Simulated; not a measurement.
```cif
data_structure
_symmetry_space_group_name_H-M 'P 1'
_symmetry_Int_Tables_number 1
_cell_length_a 6.8231
_cell_length_b 7.8569
_cell_length_c 7.8569
_cell_angle_alpha 90.000
_cell_angle_beta 106.731
_cell_angle_gamma 106.731
_cell_volume 384.71
loop_
_atom_site_label
_atom_site_type_symbol
_atom_site_fract_x
_atom_site_fract_y
_atom_site_fract_z
_atom_site_occupancy
Gd1 Gd 0.32048 0.33012 0.83012 1
Gd2 Gd 0.32048 0.83012 0.83012 1
Gd3 Gd 0.32048 0.33012 0.33012 1
Gd4 Gd 0.32048 0.83012 0.33012 1
Gd5 Gd 0.67952 0.16988 0.66988 1
Gd6 Gd 0.67952 0.66988 0.66988 1
Gd7 Gd 0.67952 0.16988 0.16988 1
Gd8 Gd 0.67952 0.66988 0.16988 1
O1 O 0.50000 0.37500 0.12500 1
O2 O 0.50000 0.87500 0.12500 1
O3 O 0.50000 0.37500 0.62500 1
O4 O 0.50000 0.87500 0.62500 1
O5 O 0.50000 0.12500 0.87500 1
O6 O 0.50000 0.62500 0.87500 1
O7 O 0.50000 0.12500 0.37500 1
O8 O 0.50000 0.62500 0.37500 1
Te1 Te 0.00000 0.00000 0.50000 1
Te2 Te 0.00000 0.50000 0.50000 1
Te3 Te 0.00000 0.00000 0.00000 1
Te4 Te 0.00000 0.50000 0.00000 1
```

Space group I4/mmm; a generated structure, not necessarily the stable one; Hubbard U of 3 eV on Gd f only; spin-polarised.

Level of theory: DFT PBEsol+U, scalar-relativistic, plane waves, PAW.

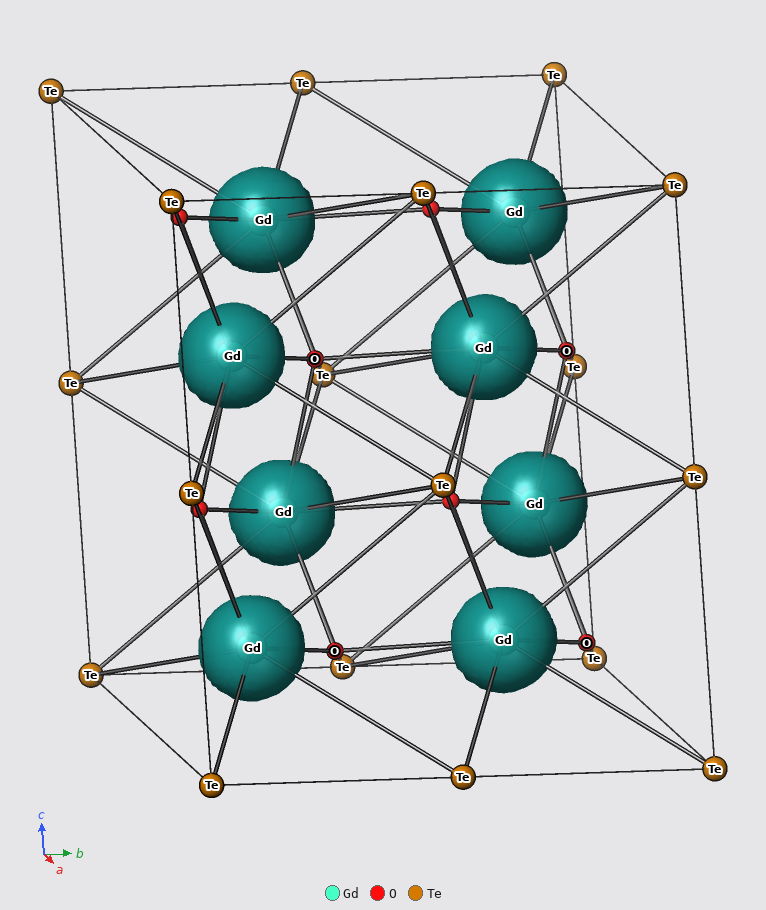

Gd₂TeO₂. Isosurface of the magnetisation density (up minus down) at +1 e/Å³ (teal), seen slightly off an axis. Sticks mark near contacts.

In a PAW calculation such maps are meaningful between the atoms, not at the nuclei.

Question: Describe the spin distribution.

Answer: The largest spin moments sit on Gd: +6.8 μB (×8) in one cell of 20 atoms: parallel moments (a ferromagnetic arrangement) in this solution. The cell of the calculation (20 atoms) carries 56.0 μB of net spin moment.

The PBEsol+U single point behind this (20 atoms in its input) took 18 s on 8 threads of Arm Neoverse V1, with a peak memory of 2 GiB. Launch command: `dft run input.yaml --threads 8 --pin off --max-ram 14336MiB --backend cpu --events-out ev --progress --plain --runs-dir out`. The host was shared, so the time is rough. The program was a development build.
